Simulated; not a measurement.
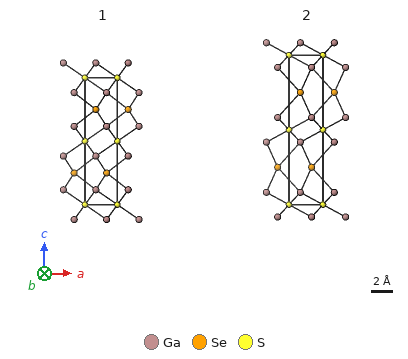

Two geometries of solid Ga$_{2}$SeS (built on the Ca2IN-194 type type), drawn at one scale. One is the start of a relaxation, the other its converged end. Style: ball-and-stick. Shown: the cell of the calculation, along the b axis.

Method: DFT, PBEsol, plane waves, PAW. Set-up: plane-wave cutoff 420 eV; k-point mesh 6 × 6 × 2; occupations fermi dirac; smearing width 0.03 eV; no spin polarisation; cell and atoms relaxed; force threshold 0.01 eV/Å; at most 120 steps.

Which one is relaxed?

Structure 1 is the relaxed one. The largest moves relative to the cell, 0.44 Å, are those of Ga atoms. Se and S stay in place. The drawn cell changes as follows: a = b 3.900 → 3.720 Å (−4.6 %), c 14.866 → 12.607 Å (−15.2 %); the volume changes by −22.8 %. Near-neighbour distances that change, for instance: Ga–Se 3.359 → 2.722 Å, Ga–S 2.563 → 2.608 Å. Among the angles between lasting bonds that change: Ga–S–Ga 99.1° → 91.0°, S–Ga–S 99.1° → 91.0°, Ga–S–Ga 80.9° → 89.0°. The space group stays P6_3/mmc (No. 194). Over 6 accepted moves (7 points after the start) the energy falls by 561 meV per atom. The largest force component goes from 1.8 to 0.0024 eV/Å. Pressure: −4.11 GPa at the start and −0.01 GPa at the end. At 1 point the geometry stayed and the basis and grid were re-selected for the new cell (energy shift of 0.7 meV per atom at most each time).

The PBEsol relaxation behind this (8 atoms in its input) needed 21 s on 4 threads of Arm Neoverse V1, with a peak memory of 0.7 GiB. The command was `dft run input.yaml --threads 4 --pin off --max-ram 4608MiB --backend cpu --events-out ev --progress --plain --runs-dir out`. The host was shared with other jobs. The program was a development build.
